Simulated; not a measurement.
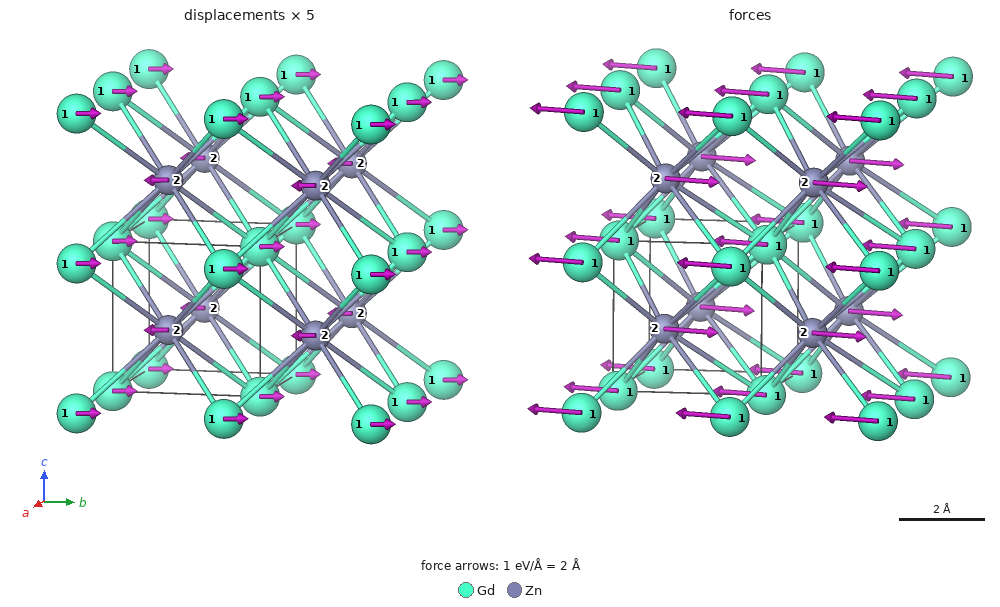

Left: crystalline GdZn (built on the CsCl type), with purple arrows for the displacements applied to it (without the part that the change of the cell carries along). Right: the displaced structure with the computed forces. Besides, the cell is strained by +1.4 % along [0 1 1], −0.1 % along [2 −1 1], −0.5 % along [1 1 −1] (volume +0.8 %). The picture is a ball-and-stick view of the cell of the calculation, repeated 2 × 2 × 2 with one cell outlined, seen slightly off an axis.

Method: DFT PBE, scalar-relativistic, plane waves, PAW. (plane-wave cutoff 420 eV; k-point mesh 10 × 10 × 10; occupations gaussian; smearing width 0.05 eV; collinear spin)

**How do the forces relate to the distortion?**

Atoms are displaced by 0.13 Å relative to the cell: Gd1 0.13 Å roughly along [1 3 0], Zn2 0.13 Å roughly along [−1 −3 0]. No relaxation follows. It costs 48.6 meV per atom. The pressure goes from 0.0 to 0.6 GPa. The principal stresses (compression positive) are 1.5 GPa along [3 2 −2], 0.7 GPa roughly along [1 0 1], −0.4 GPa along [1 −3 −1]. The largest forces, 0.73 eV/Å, act on Gd1 and Zn2; on Zn2 it points along [1 3 0]. The forces point straight back along the displacements (cosine −1.00). The absolute magnetisation stays at 7.56 μB per cell. Both are metals. Some distances before and after: Gd–Zn 3.123 → 2.944 to 3.349 Å. The space group (tolerance 0.01 Å) goes from Pm-3m (No. 221) to P1 (No. 1).

Time and hardware: of two timed runs behind this (PBE single point; inputs of 2 atoms), the shorter needed 6.8 s of wall time and the longer 1.7 min, on 2 threads of Arm Neoverse V2. Launch command: `dft run input.yaml --threads 2 --pin off --max-ram 2662MiB --backend cpu --events-out ev --progress --plain --runs-dir out`. The hosts were shared, so the times are rough. The program was a development build.
